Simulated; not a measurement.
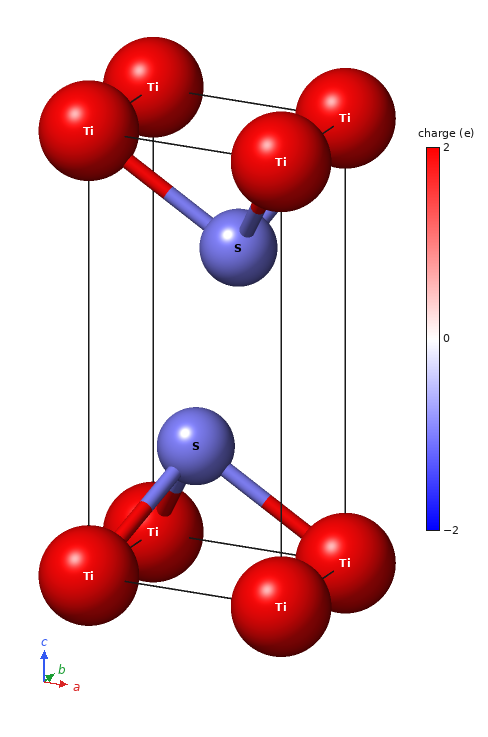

Drawn in the ball-and-stick manner and seen slightly off an axis. The simulation cell is drawn as a box. The atoms of this TiS₂ cell are coloured by their Bader charge.

Method used: unnamed code, DFT, PAW plane waves, r2SCAN+U, spin-orbit. It ran with an energy cutoff of 500 eV, k-grid 6×6×3, Methfessel-Paxton smearing of 0.029 eV, U_eff = 2.45 eV on Ti d, spinor wavefunctions.

What do the colours say about charge transfer?

Answer. Most positive: Ti; most negative: S. Charges: about Ti +1.9 e; S -1.0 e.

Provenance: a generated cell, made by putting these elements into a known structure type (the compound may or may not exist in this form). The atoms were relaxed in a fixed cell with DFT, PAW plane waves, r2SCAN+U, spin-orbit.

At this level of theory the cell isn't at rest (compressed, at 5 GPa), so its distances can differ from those at equilibrium, the more so the softer the solid.

Timing: the run behind this (3 atoms in its input) needed 3.7 min of wall time on 2 threads (processor not recorded). The command was `dft run input.yaml --threads 2 --pin off --max-ram 2560MiB --backend cpu --events-out ev --progress --plain --runs-dir out`. The program was a development build.
